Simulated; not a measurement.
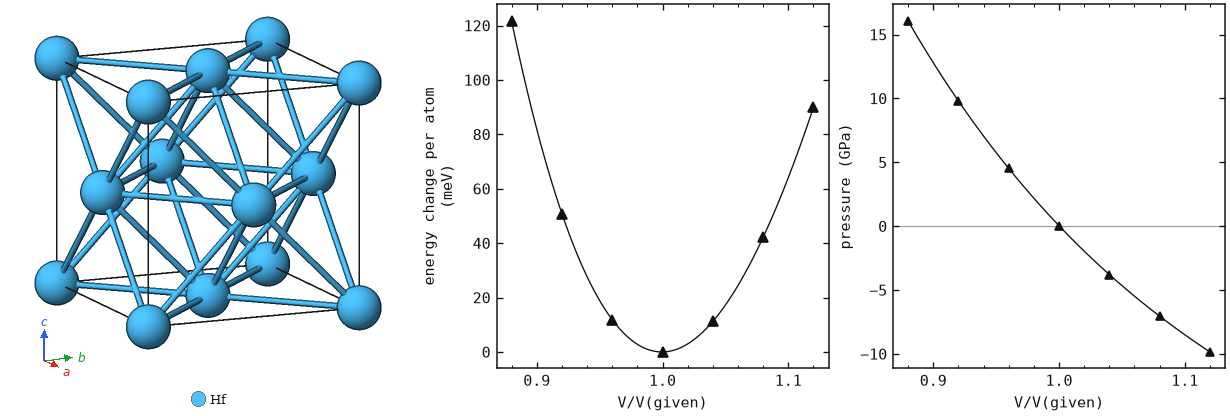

Energy change per atom and pressure against V/V(given) for Hf, space group Fm-3m (No. 225). The conventional cell is drawn beside the plot.

V(given) is 22.46 Å³/atom.

A third-order Birch–Murnaghan fit gives V0 = 22.45 Å³/atom, B0 = 103 GPa. The energy change per atom is 122 meV at V/V(given) 0.88 and 90 meV at 1.12; the lowest computed point is at V/V(given) 1.00 (0 meV), in a single well. The pressure falls from 16.06 GPa at V/V(given) 0.88 to −9.85 GPa at 1.12, and changes sign near 1.00.

Method: plane-wave DFT, scalar-relativistic PAW made under PBE with cores redone for the functional, no dispersion; the given relaxed cell is scaled uniformly, energy at zero smearing counts from the unscaled cell, pressure at the given Fermi-Dirac smearing is positive in compression. Level: r2SCAN, no spin polarisation.

- wave cutoff: 500 eV
- smearing width: 0.1 eV
- k mesh: 14×14×14

The given structure:
```
Hf
1.0
     0.00000    2.23948    2.23948
     2.23948    0.00000    2.23948
     2.23948    2.23948    0.00000
Hf
1
Cartesian
  0.0000 0.0000 0.0000
```

Time and hardware: 7 timed runs behind this (r2SCAN equation of state) took 6.6 to 9.5 s of wall time each (median 8.8 s), on one thread of Intel Xeon Platinum 8259CL (Skylake/Cascade Lake). The hosts were shared with other jobs. The program was a development build.
